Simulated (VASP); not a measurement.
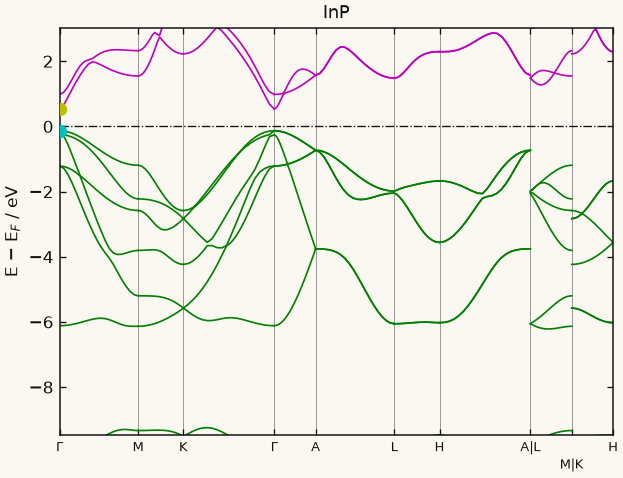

Write a caption that states what the plot shows.

Band structure of wurtzite InP, space group P6_3mc, 4 atoms in the cell (a = 4.112 Å, c = 6.756 Å (hexagonal axes)). Level of theory: LDA, VASP PAW LDA potentials, release 64 (In_d, P), no spin polarisation, no spin-orbit coupling, 10×10×6 k mesh, 520 eV cutoff; code VASP. Energies are counted from the Fermi level.

A semiconductor. The gap along this path is 0.67 eV and direct: both edges lie at Γ. Two bands meet at the valence-band top at Γ: it is doubly degenerate (spin aside). The next level lies only 0.12 eV lower. The direct gaps are 4.81 eV at K, 3.97 eV at H and 2.30 eV at A.

Spin-orbit coupling is left out, which matters for In. LDA, GGA and most meta-GGA functionals understate gaps. The usual form of InP is zincblende.

The LDA band structure behind this (4 atoms in its input) took 2.8 min on one MPI rank of AMD EPYC 9R45 (Zen 5). Launch command: `mpirun -np 1 vasp_std > vasp.out`. The host was shared with other jobs, which can slow a run.
